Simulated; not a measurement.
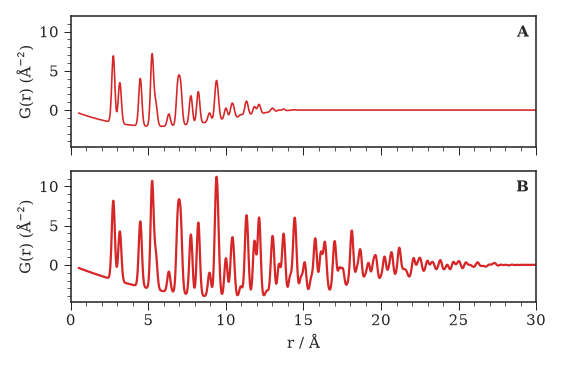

Computed X-ray G(r), with each pair weighted by the product of the atomic numbers (X-ray weights at Q = 0) and a uniform peak width σ = 0.10 Å, for spherical particles of Pt with the bulk structure: the bulk G(r) is multiplied by the envelope of a sphere of diameter D, 1 − 3r/2D + r³/2D³, with no surface relaxation. The number density is 0.0632 atoms per Å³. Basis of the simulation: the input geometry of an electronic-structure calculation (not necessarily at equilibrium); the starting structure was generated, so it need not be a known form of this composition.

### The diameters are 15 and 30 Å. Which curve belongs to which?

curve A: 15 Å; curve B: 30 Å. The smaller the particle, the sooner the oscillations die out.

Timing: the PBE single point behind this needed 11 s of wall time on 2 threads (processor not recorded). The program was a development build.
